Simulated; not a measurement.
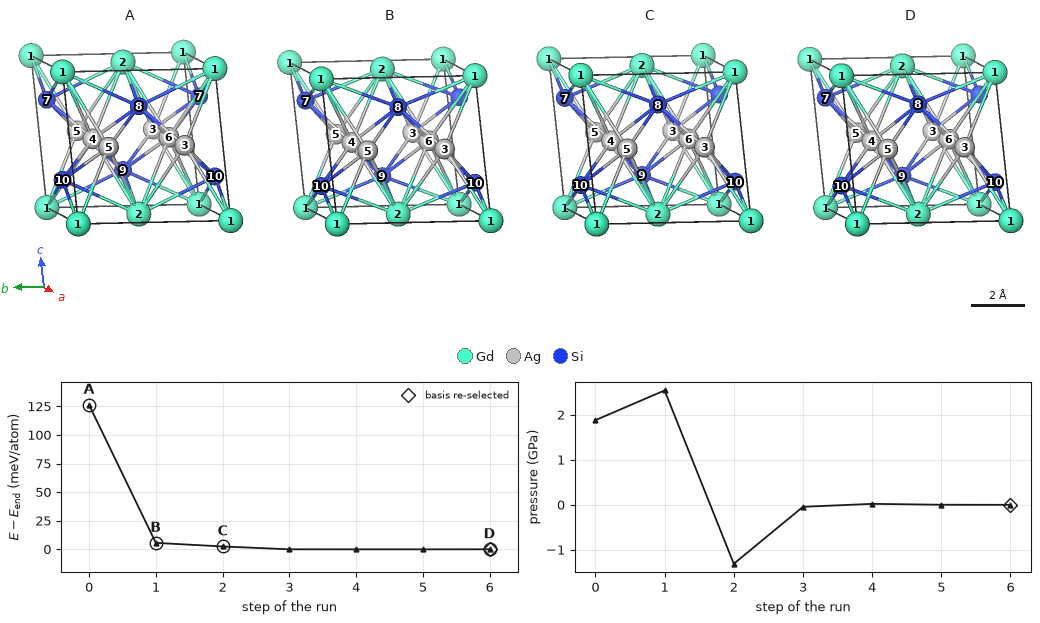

Frames of a relaxation of a crystal of GdSi2Ag2 (a generated structure, set up in I4/mmm), marked on the history of the run. Style: ball-and-stick. Shown: the reduced cell, slightly off an axis. Lengths and directions refer to the drawn axes.

The start is a swapped structure.

These are results of DFT, PAW plane waves, PBE+U, not measurements.

Input
```yaml
crystal:
  lattice:
    - [4.16625835, 4.16625835, 0.0]
    - [-4.16625835, 4.16625835, 0.0]
    - [2.08312868, 2.08312868, -5.47953504]
  atoms:
    - { symbol: Gd, position: [0.0, 0.0, 0.0] }
    - { symbol: Gd, position: [0.5, 0.5, 0.0] }
    - { symbol: Ag, position: [0.0, 0.75, 0.5] }
    - { symbol: Ag, position: [0.5, 0.25, 0.5] }
    - { symbol: Ag, position: [0.0, 0.25, 0.5] }
    - { symbol: Ag, position: [0.5, 0.75, 0.5] }
    - { symbol: Si, position: [0.375, 0.0, 0.25] }
    - { symbol: Si, position: [0.875, 0.5, 0.25] }
    - { symbol: Si, position: [0.125, 0.5, 0.75] }
    - { symbol: Si, position: [0.625, 0.0, 0.75] }
kpoints:
  mp_grid: { grid: [4, 4, 4], shift: [0, 0, 0] }
magnetization:
  spin_polarized: true
scf:
  occupations: { method: cold, width: 0.0184 }
  lower_state_search: "off"
hamiltonian:
  pseudopotentials: { kind: paw }
  xc: pbe
  hubbard:
    projectors: all-electron-ortho-atomic
    sites: [{ species: Gd, l: f, u: 8.11, j: 0.66 }]
basis:
  ecutwfc: 420
  fft_grid_basis: typed
relax:
  max_steps: 40
  cell: { p_target: 0.0 }
  f_tol: 0.03
output:
  forces: true
  stress: true
  eigenvalues: true
  bader: true
  populations: true
  elf: true
  write_potential: true
  volumetric_format: npy
  dos:
    e_range: [-12, 8]
    de: 0.05
    projected: { site_lists: { Ag: [Ag], Gd: [Gd], Si: [Si] } }
checkpoint:
  read: saved_state
```

Run as
```bash
dft run input.yaml --threads 2 --pin off --max-ram 4096MiB --backend cpu --events-out ev --progress --plain --runs-dir out
```

### Describe the path.

The largest moves relative to the cell, 0.18 Å, are those of Si7, Si8, Si9 and Si10. Si9 goes along [−1 0 −2]. Ag and Gd stay in place. Cell: a 5.892 → 5.941 Å (+0.8 %), b 5.892 → 5.940 Å (+0.8 %), c 6.221 → 6.109 Å (−1.8 %), β 118.3° → 119.1°. Volume −1.0 %. Near-neighbour distances that change, for instance: Si7–Si10 2.740 → 2.308 Å, Ag3–Si10 2.493 → 2.590 Å, Gd1–Si10 3.249 → 3.187 Å, Gd1–Ag3 3.442 → 3.396 Å. The space group stays I4/mmm (No. 139). The energy falls by 126 meV per atom in 5 accepted moves (6 points after the start). Largest force component: 2.5 eV/Å at the start, 0.00068 eV/Å at the end. Pressure: 1.88 GPa at the start and 0.00 GPa at the end. At 1 point the geometry stayed and the basis and grid were re-selected for the new cell (energy shift of 0.1 meV per atom at most each time). Energy changes below include the shifts from bases selected anew. From step 0 to 1: Si atoms move most (0.17 Å), volume −3.2 %, energy −121 meV per atom. From step 1 to 2: volume +3.7 %, energy −3.2 meV per atom. From step 2 to 6: Si atoms move most (0.02 Å), volume −1.4 %, energy −2.5 meV per atom.

Time and hardware: the run behind this (10 atoms in its input) took 2.1 min (wall time) on 2 threads of Intel Xeon 6975P-C (Granite Rapids), with a peak memory of 1.1 GiB. The host was shared with other jobs. The program was a development build.
